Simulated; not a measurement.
**Run report: FeHO$_{2}$, field-gradient calculation (part 1 of 2)**

System: FeHO$_{2}$ (16 atoms in the cell).
Method: DFT, PBE+U, plane-wave PAW, default files, scalar-relativistic, Ueff = 4 eV on Fe d, spin-polarised.

It belongs to a series of runs on one base structure; here: Hubbard U on the d shell, antiparallel start moments at the relaxed positions. Figures and captions count atoms from 1; the log counts them from 0 in places.

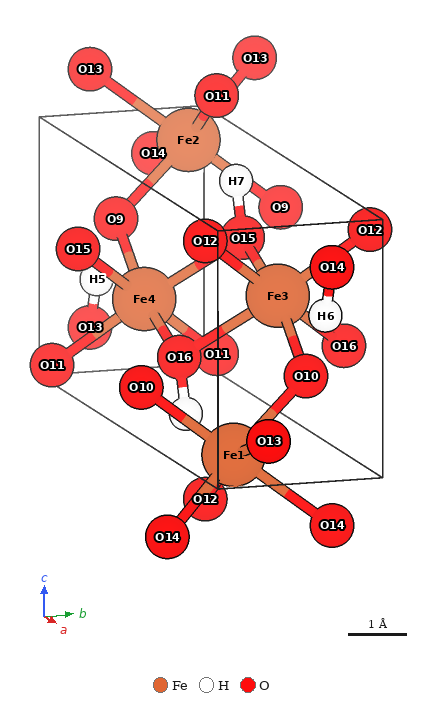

Figure 1. The input geometry (ball-and-stick view of the cell of the calculation, seen slightly off an axis; bonded neighbours outside the cell are drawn too; atoms are numbered from 1 in the order of the input).

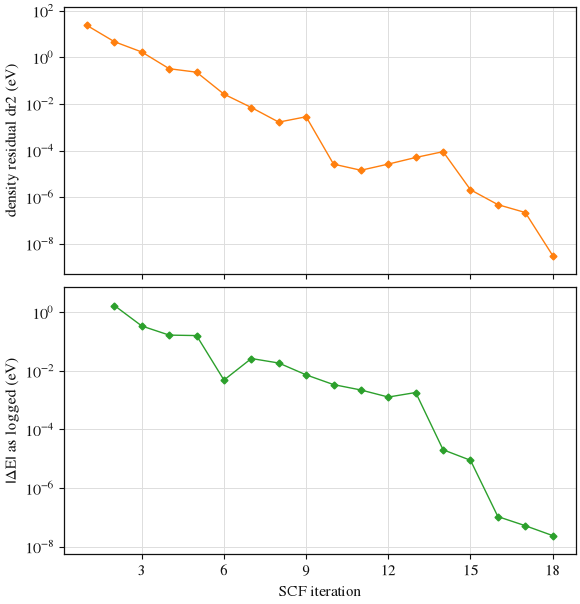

Figure 2. Convergence of the self-consistent field: density residual dr2 and size of the energy change against the SCF iteration. The residual falls almost steadily, with no more than small rises.

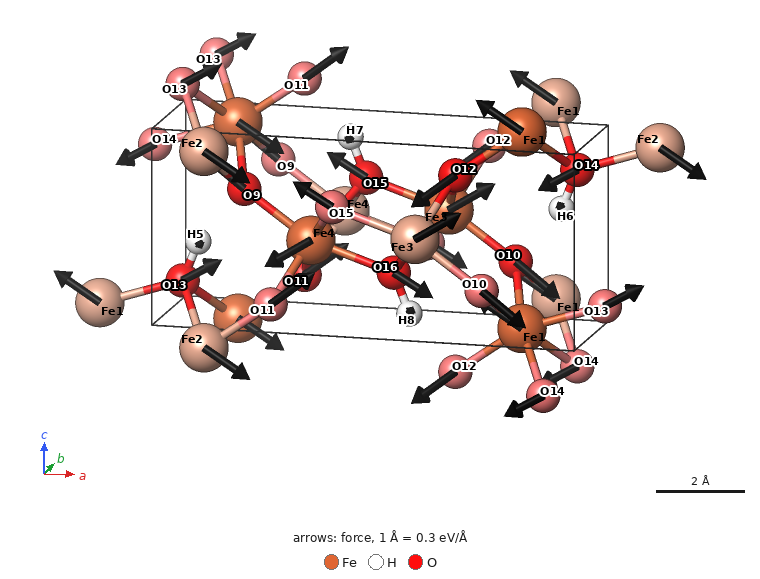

Figure 3. Forces on the atoms as black arrows (ball-and-stick view of the cell of the calculation, seen slightly off an axis; neighbours outside the cell are drawn fainter; atoms are numbered from 1 in the order of the input). The largest act on O9, O10, O11, O12 (0.40 eV/Å); all 4 Fe atoms (0.39 eV/Å); O13, O14, O15, O16 (0.33 eV/Å). The geometry is not a stationary point of this energy.

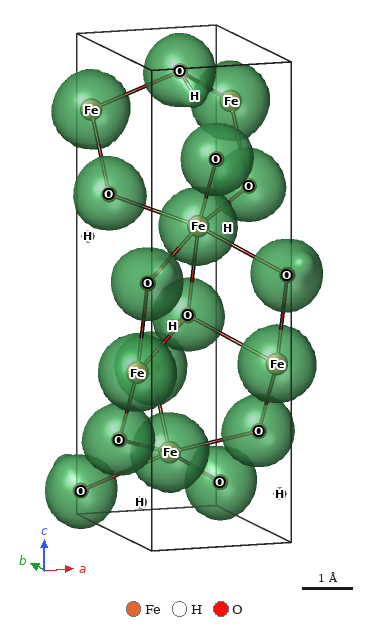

Figure 4. Isosurface of the valence pseudo-density at 1 e/Å³ (green), seen slightly off an axis. Sticks mark near contacts. The outline is the cell set on symmetry axes of the magnetic structure. At this value the density breaks into separate islands; it holds about 75 % of the electrons treated as valence (semicore included). It is pinched off along the Fe–O (1.92 Å), Fe–O (2.00 Å) and Fe–O (2.05 Å) contacts. On the grid the lowest density along these lines, outside the cores, is 1.9 e/Å³ (O–H, 1.00 Å), 0.73 e/Å³ (Fe–O, 1.92 Å), 0.62 e/Å³ (Fe–O, 2.00 Å) and 0.51 e/Å³ (Fe–O, 2.05 Å). The plotted fields are those of the smooth pseudo-waves, so they aren't physical inside the PAW spheres.

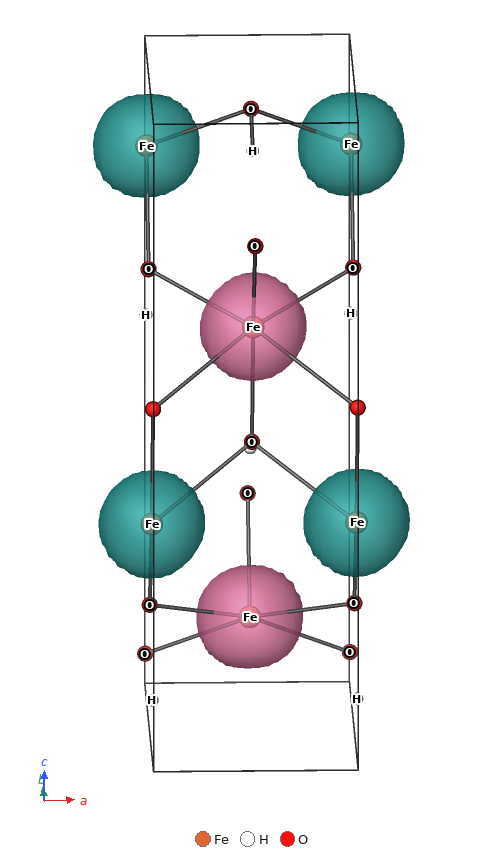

Figure 5. Isosurfaces of the magnetisation density (up minus down) at +0.4 (teal) and −0.4 e/Å³ (pink), seen at an oblique angle. Sticks mark near contacts. The outline is the cell set on symmetry axes of the magnetic structure. The cell of the calculation (16 atoms) carries 0.0 μB net.

The input and output of the run follow.

Input
```yaml
crystal:
  lattice:
    - [9.951, 0.0, 0.0]
    - [0.0, 3.0178, 0.0]
    - [0.0, 0.0, 4.5979]
  atoms:
    - { symbol: Fe, position: [0.8566044837, 0.25, 0.0586556225], spin: 5.0 }
    - { symbol: Fe, position: [0.1433955163, 0.75, 0.9413443775], spin: -5.0 }
    - { symbol: Fe, position: [0.6433955163, 0.75, 0.5586556225], spin: -5.0 }
    - { symbol: Fe, position: [0.3566044837, 0.25, 0.4413443775], spin: 5.0 }
    - { symbol: H, position: [0.0898371832, 0.25, 0.400367145] }
    - { symbol: H, position: [0.9101628168, 0.75, 0.599632855] }
    - { symbol: H, position: [0.4101628168, 0.75, 0.900367145] }
    - { symbol: H, position: [0.5898371832, 0.25, 0.099632855] }
    - { symbol: O, position: [0.1986424739, 0.25, 0.6828385204] }
    - { symbol: O, position: [0.8013575261, 0.75, 0.3171614796] }
    - { symbol: O, position: [0.3013575261, 0.75, 0.1828385204] }
    - { symbol: O, position: [0.6986424739, 0.25, 0.8171614796] }
    - { symbol: O, position: [0.0528012495, 0.25, 0.1971915816] }
    - { symbol: O, position: [0.9471987505, 0.75, 0.8028084184] }
    - { symbol: O, position: [0.4471987505, 0.75, 0.6971915816] }
    - { symbol: O, position: [0.5528012495, 0.25, 0.3028084184] }
magnetization:
  spin_polarized: true
kpoints:
  mp_grid: { grid: [5, 15, 10] }
scf:
  occupations: { method: fermi_dirac, width: 0.05 }
hamiltonian:
  xc: pbe
  pseudopotentials: { kind: paw }
  hubbard: [{ species: Fe, l: d, u_eff: 4.0 }]
output:
  forces: true
  stress: true
  populations: true
  efg:
    quadrupole_moments_barn: { Fe: 0.16, H: 0.00285783, O: -0.02558 }
    contact_densities: true
  write_density: true
  write_potential: true
  elf: true
  volumetric_format: npy
```

Run as:
```bash
dft run input.yaml --threads 4 --pin off --max-ram 8192MiB --backend cpu --events-out ev --progress --plain --runs-dir out
```

What the program printed
```
Warning: where an SCF of this run starts from atoms to list the orders of its open shells, Fe (sites 0, 3, from 0) starts with 4.00 μB on its 3d shell, in the place of the 5.00 μB that the deck gives it: its open shells can hold no more by Hund's first rule. To start from spheres of the given moment, type scf.initial_density.shell_occupations: []
Warning: where an SCF of this run starts from atoms to list the orders of its open shells, Fe (sites 1, 2, from 0) starts with -4.00 μB on its 3d shell, in the place of the -5.00 μB that the deck gives it: its open shells can hold no more by Hund's first rule. To start from spheres of the given moment, type scf.initial_density.shell_occupations: []
Fe: projections on atomic orbitals take those of the free atom [Ne] 3s2 3p6 3d6 4s2, of charge +0.00 (hamiltonian.pseudopotentials.projection_atoms); the dataset's partial waves leave at most 1.1e-6 of an orbital's norm unspanned inside its sphere
H: projections on atomic orbitals take those of the free atom 1s1, of charge +0.00 (hamiltonian.pseudopotentials.projection_atoms); the dataset's partial waves leave at most 1.2e-11 of an orbital's norm unspanned inside its sphere
O: projections on atomic orbitals take those of the free atom [He] 2s2 2p4, of charge +0.00 (hamiltonian.pseudopotentials.projection_atoms); the dataset's partial waves leave at most 1.9e-8 of an orbital's norm unspanned inside its sphere
Engine: dft, aarch64-unknown-linux-gnu
Pseudopotentials: kind: paw
Pseudopotential: Fe, paw, valence charge 16, recommended cutoff 420 eV (normal), Fe.paw
Pseudopotential: H, paw, valence charge 1, recommended cutoff 420 eV (normal), H.paw
Pseudopotential: O, paw, valence charge 6, recommended cutoff 420 eV (normal), O.paw
Functional definition: PBE
  parameter kappa = 0.804
  parameter beta = 0.06672455060314922
  exchange = pbe_x(kappa = kappa, mu = beta*pi^2/3)
  correlation = pbe_c(beta = beta)
Crystal: 16 atoms, lattice volume = 138.076 Å³
Basis set: ecut = 420 eV, 2685 PW (Γ), exchange–correlation on 144×48×64 points (8 copies of the dense FFT grid, shifted against one another)
Bands: 84, of which v1, the nominal top of the filled ones, is band 58 counted from 1 (57 counted from 0)
Symmetry: 4 space group operations
Space group: Pmc21 (ITA 26), of the structure as read, at distance tolerance 5.2e-5 Å
Magnetic group: BNS 62.443 (UNI 541), of the structure as read, at distance tolerance 5.2e-5 Å
k-points: 144 of 750 (time reversal used)
Non-local potential: Fe, projectors of the file, l = 0: 3, l = 1: 2, l = 2: 3, l = 3: 1
Non-local potential: H, projectors of the file, l = 0: 2, l = 1: 1
Non-local potential: O, projectors of the file, l = 0: 2, l = 1: 2, l = 2: 1
PAW form: soft (Blöchl's): semilocal exchange-correlation on the pseudo side does not see the compensation charge
PAW one-centre angular grid: Fe, 590 points (default); XC on 64 Gauss nodes
PAW one-centre angular grid: H, 110 points (default); XC on 64 Gauss nodes
PAW one-centre angular grid: O, 110 points (default); XC on 64 Gauss nodes
Initial density: superposition of atomic densities (chi_scale 0.1, normalization cell, long waves kept (reshape's long-wave potential 0.08 eV rms))
Starting moments: Σ|m| = 20 μB on 4 of 16 sites
Starting magnetic order: antiferromagnet; an inversion exchanges its spin sublattices: spin-degenerate at every k-point
Initial wavefunctions: pseudopotential atomic-orbital guess
Functional: x = pbe(κ = 0.804, μ = 0.2195149727645171), c = pbe(β = 0.06672455060314922)
SCF iter   1: F=—  HF=-22518.048039 eV  |F-HF|=—  |Δ(HF+E_count)|=         —  Δρ=8.49e-2 (↑8.49e-2 ↓8.49e-2)  dr2=2.33e1  dr2_m=3.24e0  M=0.000 μB ∫|m|=15.757 μB  β_m=0.30  ethr=3.10e-3  ⟨swp⟩=5.9  Hψ=89981  notcnv=0  defer=68
preconditioner: auto → Resta (q_TF=auto, 2.650 Å⁻¹)  ε∞=4.9  [insulator: Δε(μ)=0.269 eV  Ē_g=14.744 eV  σ=0.050 eV  W_gap=0.80  n_scr=44 (ndim 8)  ℏωp=29.0 eV  f_vac=0.000  D(μ)=0.15/eV (n_scr^D=0)  ε∞_Penn≈4.9]
spin=Collinear: Resta preconditioning applied to the charge; magnetization (m = ρ↑ − ρ↓) channel mixes plain (no charge-response kernel on spin).
SCF iter   2: F=—  HF=-22516.334642 eV  |F-HF|=—  |Δ(HF+E_count)|=    1.71e0  Δρ=3.16e-2 (↑3.16e-2 ↓3.16e-2)  dr2=4.67e0  dr2_m=1.45e-1  M=0.000 μB ∫|m|=17.789 μB  β_m=1.00  ethr=3.10e-3  ⟨swp⟩=3.0  Hψ=50009  notcnv=0  defer=4576
SCF iter   3: F=—  HF=-22516.676548 eV  |F-HF|=—  |Δ(HF+E_count)|=   3.42e-1  Δρ=1.87e-2 (↑1.87e-2 ↓1.87e-2)  dr2=1.69e0  dr2_m=3.62e-2  M=-0.000 μB ∫|m|=17.584 μB  β_m=0.30  ethr=3.10e-3  ⟨swp⟩=2.0  Hψ=30844  notcnv=0  defer=4580
SCF iter   4: F=—  HF=-22516.843139 eV  |F-HF|=—  |Δ(HF+E_count)|=   1.67e-1  Δρ=1.12e-2 (↑1.12e-2 ↓1.12e-2)  dr2=3.25e-1  dr2_m=2.97e-2  M=-0.000 μB ∫|m|=17.576 μB  β_m=0.30  ethr=1.46e-3  ⟨swp⟩=2.1  Hψ=35838  notcnv=0  defer=4574
SCF iter   5: F=—  HF=-22517.004004 eV  |F-HF|=—  |Δ(HF+E_count)|=   1.61e-1  Δρ=7.27e-3 (↑7.27e-3 ↓7.26e-3)  dr2=2.30e-1  dr2_m=6.25e-3  M=0.000 μB ∫|m|=17.827 μB  β_m=1.00  ethr=2.80e-4  ⟨swp⟩=2.3  Hψ=36256  notcnv=0  defer=4564
SCF iter   6: F=—  HF=-22517.008875 eV  |F-HF|=—  |Δ(HF+E_count)|=   4.87e-3  Δρ=2.90e-3 (↑2.90e-3 ↓2.89e-3)  dr2=2.63e-2  dr2_m=2.95e-3  M=0.000 μB ∫|m|=17.767 μB  β_m=0.30  ethr=1.98e-4  ⟨swp⟩=2.2  Hψ=30421  notcnv=0  defer=4580
SCF iter   7: F=—  HF=-22517.035411 eV  |F-HF|=—  |Δ(HF+E_count)|=   2.65e-2  Δρ=2.60e-3 (↑2.59e-3 ↓2.60e-3)  dr2=7.03e-3  dr2_m=6.05e-3  M=-0.000 μB ∫|m|=17.706 μB  β_m=0.30  ethr=2.27e-5  ⟨swp⟩=2.0  Hψ=31288  notcnv=0  defer=4580
SCF iter   8: F=—  HF=-22517.054039 eV  |F-HF|=—  |Δ(HF+E_count)|=   1.86e-2  Δρ=1.81e-3 (↑1.81e-3 ↓1.81e-3)  dr2=1.66e-3  dr2_m=3.79e-3  M=0.000 μB ∫|m|=17.711 μB  β_m=0.30  ethr=6.06e-6  ⟨swp⟩=2.0  Hψ=39210  notcnv=0  defer=4586
SCF iter   9: F=—  HF=-22517.061369 eV  |F-HF|=—  |Δ(HF+E_count)|=   7.33e-3  Δρ=1.63e-3 (↑1.63e-3 ↓1.63e-3)  dr2=2.82e-3  dr2_m=2.75e-3  M=-0.000 μB ∫|m|=17.705 μB  β_m=0.30  ethr=1.43e-6  ⟨swp⟩=2.1  Hψ=32985  notcnv=0  defer=4586
SCF iter  10: F=—  HF=-22517.064776 eV  |F-HF|=—  |Δ(HF+E_count)|=   3.41e-3  Δρ=9.31e-4 (↑9.29e-4 ↓9.31e-4)  dr2=2.62e-5  dr2_m=1.08e-3  M=0.000 μB ∫|m|=17.721 μB  β_m=0.30  ethr=1.43e-6  ⟨swp⟩=2.0  Hψ=29344  notcnv=0  defer=4586
SCF iter  11: F=—  HF=-22517.067004 eV  |F-HF|=—  |Δ(HF+E_count)|=   2.23e-3  Δρ=7.81e-4 (↑7.81e-4 ↓7.81e-4)  dr2=1.43e-5  dr2_m=7.62e-4  M=0.000 μB ∫|m|=17.721 μB  β_m=0.30  ethr=2.26e-8  ⟨swp⟩=2.6  Hψ=38108  notcnv=0  defer=4586
Mixer restart at iter 11: flushing history
spin-set hold released at iteration 11 (site moments contracting): the magnetisation degrees of freedom join the quasi-Newton model from the next iteration; the mixer history was flushed
SCF iter  12: F=—  HF=-22517.068285 eV  |F-HF|=—  |Δ(HF+E_count)|=   1.28e-3  Δρ=6.57e-4 (↑6.57e-4 ↓6.57e-4)  dr2=2.63e-5  dr2_m=5.32e-4  M=0.000 μB ∫|m|=17.721 μB  β_m=0.65  ethr=1.23e-8  ⟨swp⟩=2.1  Hψ=36342  notcnv=0  defer=4586
SCF iter  13: F=—  HF=-22517.070118 eV  |F-HF|=—  |Δ(HF+E_count)|=   1.83e-3  Δρ=1.68e-4 (↑1.68e-4 ↓1.68e-4)  dr2=5.05e-5  dr2_m=1.20e-5  M=0.000 μB ∫|m|=17.726 μB  β_m=0.70  ethr=1.23e-8  ⟨swp⟩=3.5  Hψ=46597  notcnv=0  defer=4586
SCF iter  14: F=—  HF=-22517.070138 eV  |F-HF|=—  |Δ(HF+E_count)|=   2.03e-5  Δρ=1.64e-4 (↑1.64e-4 ↓1.64e-4)  dr2=8.98e-5  dr2_m=1.07e-5  M=-0.000 μB ∫|m|=17.723 μB  β_m=0.64  ethr=1.23e-8  ⟨swp⟩=3.0  Hψ=40502  notcnv=0  defer=4586
SCF iter  15: F=—  HF=-22517.070129 eV  |F-HF|=—  |Δ(HF+E_count)|=   8.87e-6  Δρ=2.92e-5 (↑2.91e-5 ↓2.92e-5)  dr2=2.08e-6  dr2_m=4.70e-7  M=0.000 μB ∫|m|=17.726 μB  β_m=0.68  ethr=1.23e-8  ⟨swp⟩=2.7  Hψ=37411  notcnv=0  defer=4586
SCF iter  16: F=—  HF=-22517.070129 eV  |F-HF|=—  |Δ(HF+E_count)|=   1.06e-7  Δρ=1.48e-5 (↑1.48e-5 ↓1.48e-5)  dr2=4.79e-7  dr2_m=1.26e-7  M=0.000 μB ∫|m|=17.727 μB  β_m=0.80  ethr=1.80e-9  ⟨swp⟩=2.1  Hψ=29627  notcnv=0  defer=4586
SCF iter  17: F=—  HF=-22517.070129 eV  |F-HF|=—  |Δ(HF+E_count)|=   5.18e-8  Δρ=7.47e-6 (↑7.47e-6 ↓7.45e-6)  dr2=2.20e-7  dr2_m=1.82e-8  M=0.000 μB ∫|m|=17.727 μB  β_m=0.80  ethr=4.13e-10  ⟨swp⟩=2.1  Hψ=31738  notcnv=0  defer=4586
SCF iter  18: F=-22517.070129 eV  HF=-22517.070129 eV  |F-HF|=8.26e-10  |Δ(HF+E_count)|=   2.38e-8  Δρ=1.30e-6 (↑1.30e-6 ↓1.30e-6)  dr2=3.15e-9  dr2_m=1.05e-9  M=-0.000 μB ∫|m|=17.727 μB  ethr=8.62e-11  ⟨swp⟩=14.7  Hψ=176824  notcnv=0
SCF 1 converged in 18 iterations: F = -22517.070129 eV  dr2 = 3.15e-9
  greatest PAW one-centre occupation: 1.002 electrons in one spin orbital (limit 2), on the Fe atom at site 3 (counted from 0), in its partial waves of l = 1
SCF converged after 18 iterations
Magnetization: -0.0000 μB (58.0000 up, 58.0000 down)
Absolute magnetization: 17.7388 μB (∫|ρ↑−ρ↓|, with the PAW one-centre terms)
Spin contamination: 9.5291 ħ² per cell (⟨S²⟩ above its minimum at these occupations)
Per-site moments (μB) at R_I (Å): [(3.8155996370917866, 0.7938582683042863), (-3.8155995112475294, 0.7938582683042861), (-3.815599511247529, 0.793858268304286), (3.815599637091789, 0.793858268304286), (0.001062531569156337, 0.41425333838656775), (-0.0010625286716970726, 0.41425333838656775), (-0.001062528671696563, 0.41425333838656775), (0.0010625315691561315, 0.41425333838656786), (-0.07839533550721356, 0.6974913440643087), (0.07839527360629915, 0.6974913440643083), (0.07839527360629912, 0.6974913440643087), (-0.0783953355072133, 0.6974913440643087), (-0.034605741318512004, 0.41425333838656775), (0.03460569841577678, 0.41425333838656775), (0.034605698415776986, 0.41425333838656775), (-0.03460574131851192, 0.41425333838656786)]
Free energy (F): -22517.070129 eV
Harris-Foulkes:  -22517.070129 eV  (|F-HF|=8.26e-10)
Internal energy: -22517.070129 eV  (E = F + TS)
E sigma→0 (E₀):  -22517.070129 eV
Fermi energy:    9.187489 eV
--- Per-component energies (eV) ---
  E_band       = -1626.356791
  E_kinetic    = 2794.898129
  E_local      = -14454.105201  (includes V_loc(G=0)·N_el)
  E_nonlocal   = 1292.063070
  E_hartree    = 5818.842577
  E_xc         = -1083.012223
  E_vxc        = -1387.135338  (∫ρ·V_xc dr)
  E_hubbard    = 5.570660  (on-site DFT+U / exact-exchange correction)
  E_vhub       = -35.396000  (the Hubbard potential's part of the band-sum identity)
  E_paw        = -6732.147670  (= ΣΔE_a)
  E_vpaw       = -1474.385897  (= ΣTr[D̂ρ^β])
  E_aug_tail   = 0.017604  (compensation charges beyond the density's cutoff)
  E_ewald      = -10159.197077
  E_smearing   = -0.000000  (= −TS)
  E_closure    = -0.000000  (closes the sum)
  Σ components = -22517.070129   (vs F -22517.070129, Δ=0.00e0)
```
